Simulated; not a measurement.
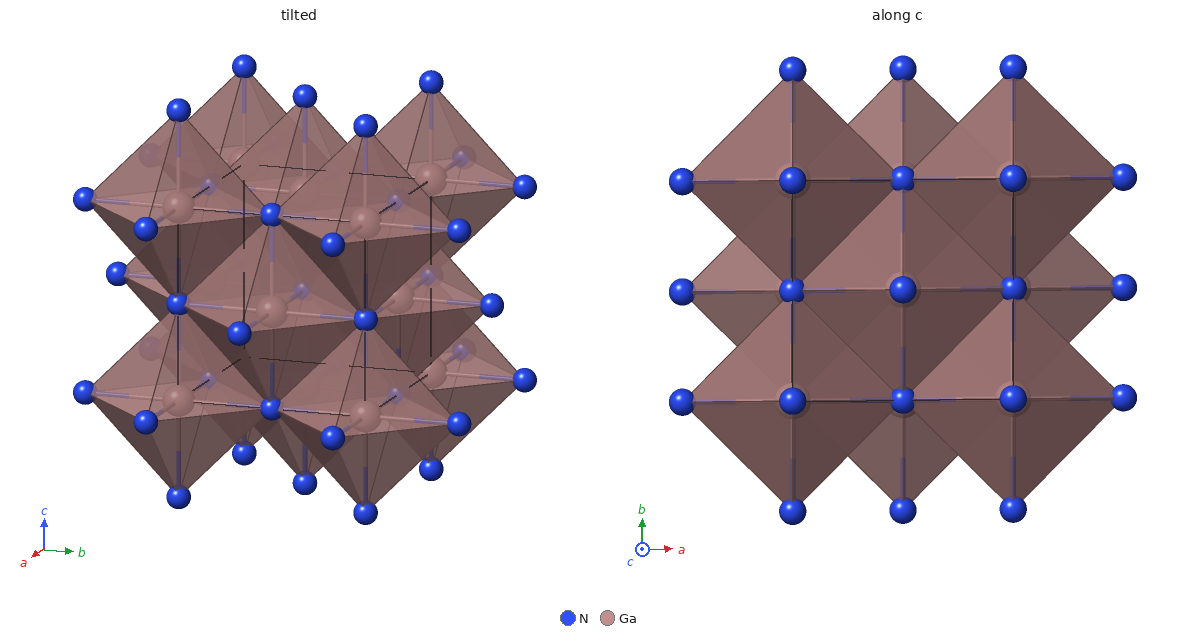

Polyhedral model, viewed slightly off an axis and along the c axis. Thin lines show the drawn cell (a repeat of the simulation cell), with boundary atoms drawn in all their periodic places. A few atoms beyond the faces are included.

GaN, a = 4.22 Å, b = 4.22 Å, c = 4.22 Å, α = 90.00°, β = 90.00°, γ = 89.43°.

Computational set-up: unnamed code, DFT, r2SCAN, plane waves, PAW, wavefunction cutoff 500 eV, k-points about 0.26 Å⁻¹ apart, no spin polarisation.

### How large a gap does the method give, if there is one?

A semiconductor at this level, with a gap of 1.11 eV, indirect; the smallest direct gap is 3.31 eV.

### How far is the cell from zero pressure?

The computed pressure is 0.0 GPa, close to zero. The stress isn't hydrostatic: its largest component is 2.4 GPa in size.

The model was built from a structure type filled with these elements by a generator (whether the compound takes this form wasn't checked). The cell was then strained or its atoms displaced on purpose. It went into a calculation with the program.

Cost: the r2SCAN single point behind this (2 atoms in its input) took 7 s of wall time on 2 threads (processor not recorded). Command: `dft run input.yaml --threads 2 --pin off --max-ram 2211MiB --backend cpu --events-out ev --progress --plain --runs-dir out`. The program was a development build.
